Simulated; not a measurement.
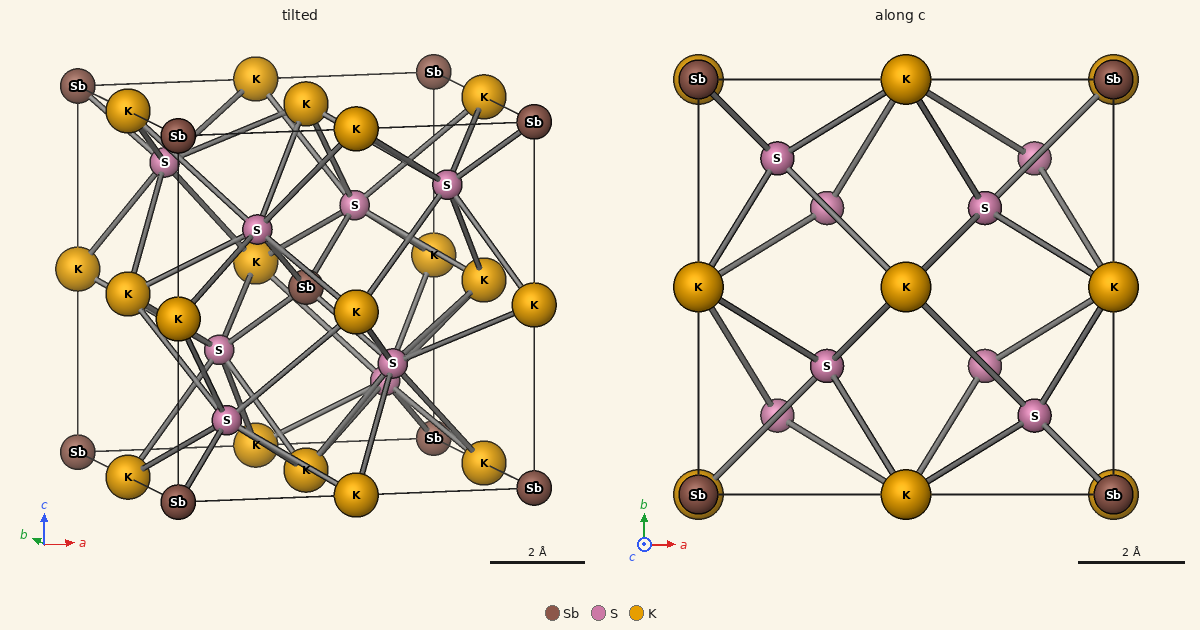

The image is a ball-and-stick drawing of a crystal, viewed slightly off an axis and along the c axis. The edges of the conventional unit cell are marked. Cell: a = 7.90 Å, b = 7.90 Å, c = 7.90 Å, α = 90.00°, β = 90.00°, γ = 90.00°.

The geometry is that of a generated cell, made by putting these elements into a known structure type (the compound may or may not exist in this form), without relaxation. An electronic-structure calculation with the program was run on it.

State composition, symmetry and coordination.

Answer. Formula: K3SbS4. Its lattice is body-centred cubic, its space group I-43m (No. 217). With Z = 2, the cell contains 6 K, 2 Sb, 8 S. Sb is coordinated by four S in a tetrahedral arrangement at about 2.6 Å. S is linked to six K and one Sb (about 3.2 to 3.8 Å to K, 2.6 Å to Sb). Every K atom has eight S at about 3.2 to 3.8 Å as neighbours. With all bonds counted the structure is a three-dimensional framework. Leaving out the bonds to K, what remains is separate SbS4 groups.

Run with an electronic-structure code, DFT, PAW plane waves, HSE06 and these settings: a 420 eV plane-wave basis, k-points about 0.56 Å⁻¹ apart, Fermi-Dirac smearing of 0.014 eV, no spin polarisation.

Is it conducting or gapped at this level?

Answer. A semiconductor at this level, with a gap of 1.85 eV on the k-mesh.

What charge does Bader's analysis assign to each element?

Answer. K +0.83 e; Sb +1.22 e; S -0.93 e.

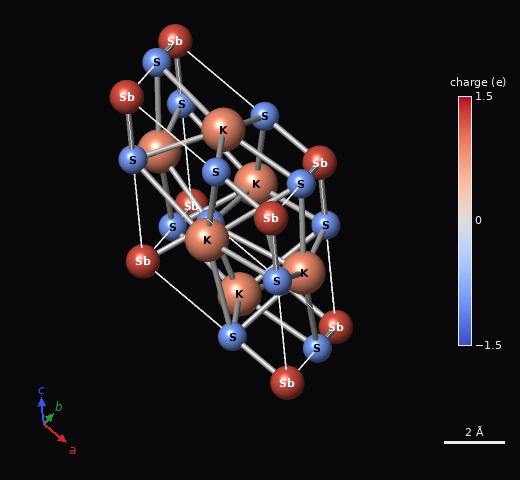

The atoms coloured by those charges. The run's cell of 8 atoms is drawn, so axes and origin can differ from the first picture.

Is the structure relaxed at this level of theory?

Answer. No. The largest force is 2.17 eV/Å, on S. The pressure is -5.0 GPa, so the cell would contract.

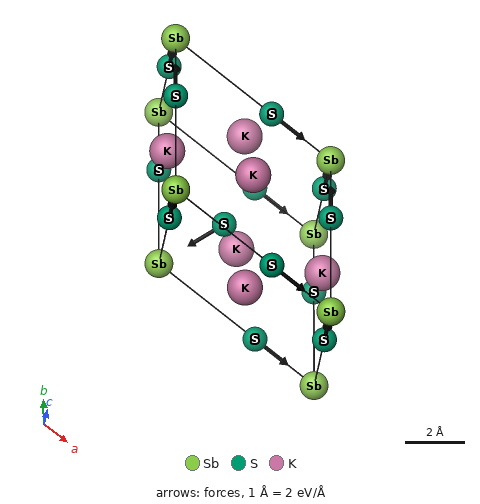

The forces as arrows. The run's cell of 8 atoms is drawn, so axes and origin can differ from the first picture.

Run time: the run behind this (8 atoms in its input) needed 54 s on 2 threads of Intel Xeon Platinum 8375C (Ice Lake), with a peak memory of 1.3 GiB. Command: `dft run input.yaml --threads 2 --pin off --max-ram 5120MiB --backend cpu --events-out ev --progress --plain --runs-dir out`. The host was shared with other jobs. The program was a development build.
